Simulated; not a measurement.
```yaml
crystal:
  lattice:
    - [7.10000, 0.00000, 0.00000]
    - [-3.55000, 6.14878, 0.00000]
    - [0.00000, 0.00000, 14.15000]
  atoms:
    - { symbol: Mo, position: [0.98997, 0.99108, 0.17686] }
    - { symbol: Te, position: [0.32287, 0.15909, 0.30411] }
    - { symbol: Te, position: [0.32253, 0.15892, 0.04923] }
    - { symbol: Mo, position: [0.99056, 0.49412, 0.17665] }
    - { symbol: Te, position: [0.32337, 0.65921, 0.30420] }
    - { symbol: Te, position: [0.32306, 0.65894, 0.04904] }
    - { symbol: Mo, position: [0.48795, 0.99155, 0.17650] }
    - { symbol: Te, position: [0.82300, 0.15933, 0.30219] }
    - { symbol: Te, position: [0.82312, 0.15910, 0.04987] }
    - { symbol: Mo, position: [0.48965, 0.49234, 0.17659] }
    - { symbol: Te, position: [0.82256, 0.65830, 0.30436] }
    - { symbol: Te, position: [0.82293, 0.65893, 0.04914] }
    - { symbol: F, position: [0.62658, 0.18215, 0.52407] }
    - { symbol: H, position: [0.70673, 0.17466, 0.47237] }
```

Computed without spin polarisation.

Method: DFT PBE-D3(BJ), scalar-relativistic, plane waves, PAW.

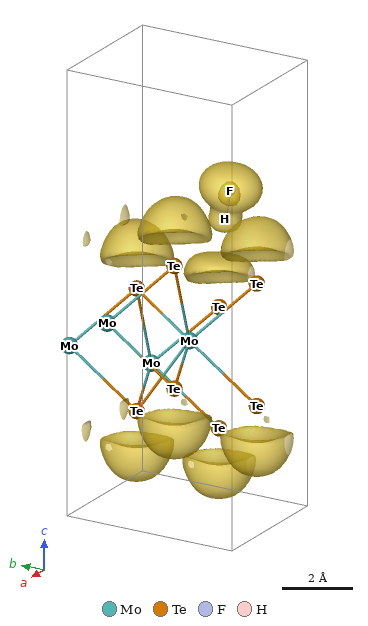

Te₈Mo₄HF (slab). Isosurface of the electron localisation function at 0.7 (yellow), seen at an oblique angle. Only the valence region is drawn (cores and ρ < 0.01 e/Å³ removed). Sticks mark near contacts.

Core electrons are frozen (PAW), and the valence fields are smoothed inside the atomic spheres.

Where are the electrons localised?

Answer. The ELF exceeds this value in eight lobes on Te, pointing away from the bonds (lone pairs) and one joined region spread over several atoms (F, H), in which their bonds and any lone pairs are merged, counted in one cell of 14 atoms. Counts are for one cell; the picture repeats the cell along the surface. Along the contacts the grid gives the following. F–H (0.94 Å): the ELF climbs to about 0.95 towards the hydrogen, as it does in any bond to H (an ordinary covalent bond to hydrogen). Te–Mo (2.72 Å): the ELF is about 0.55 at the midpoint.

Does the calculation give a band gap?

Answer. It is gapped, with a Kohn–Sham gap of 1.7 eV at the computed k-points (the band edges may lie off the mesh, which would make the gap smaller).

The PBE-D3(BJ) relaxation behind this (14 atoms in its input) took 96 s on 2 threads of Arm Neoverse V1, with a peak memory of 1.1 GiB. The command was `dft run input.yaml --threads 2 --pin off --max-ram 5120MiB --backend cpu --events-out ev --progress --plain --runs-dir out`. The host was shared, so the time is rough. The program was a development build.
